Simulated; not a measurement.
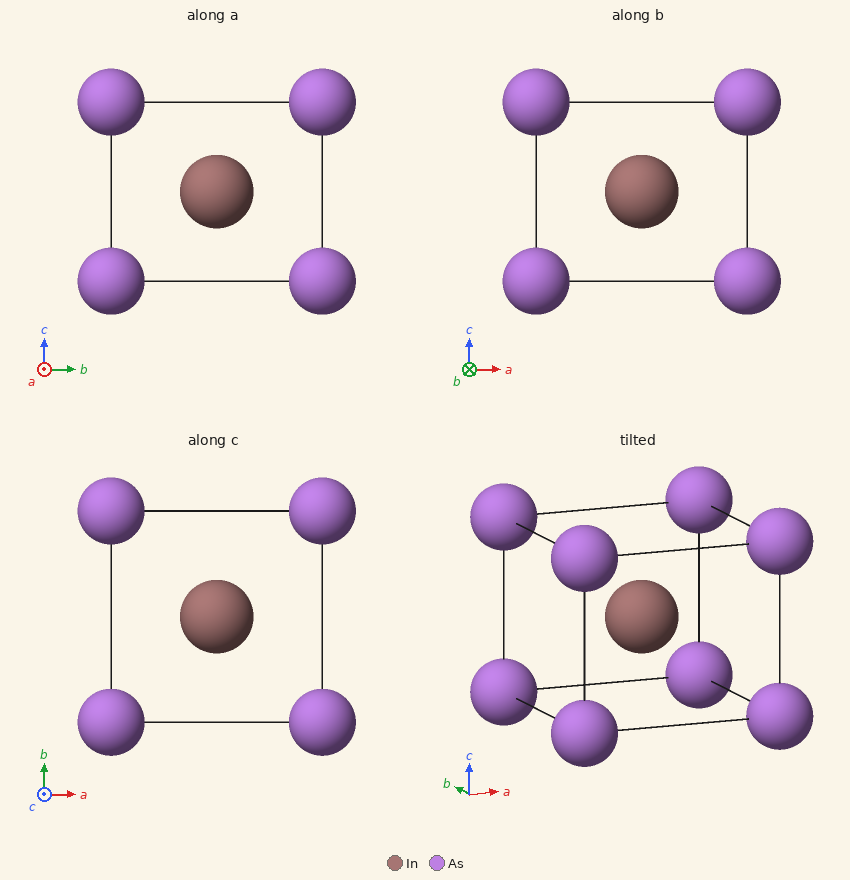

A spheres-only picture of a crystal structure, seen along the a axis, along the b axis, along the c axis and slightly off an axis. The wireframe shows the conventional unit cell.

Lattice parameters: a = 3.787 Å, b = 3.787 Å, c = 3.209 Å, α = 90.00°, β = 90.00°, γ = 90.00°.

Q: Reconstruct the structure as a table of Wyckoff sites.

A: Space group P4/mmm (No. 123).
| atom | site | x | y | z |
| --- | --- | --- | --- | --- |
| In | 1d | 0.5000 | 0.5000 | 0.5000 |
| As | 1a | 0.0000 | 0.0000 | 0.0000 |

Origin of the cell: a random cell made by a generator, so it need not be a real form of the compound. Relaxation method: unnamed code, DFT PBE, scalar-relativistic, plane waves, PAW.

Cost: the PBE cell relaxation behind this (2 atoms in its input) took 3 min of wall time on one thread of Arm Neoverse V1, with a peak memory of 0.66 GiB. The host was shared, and the program was a development build.
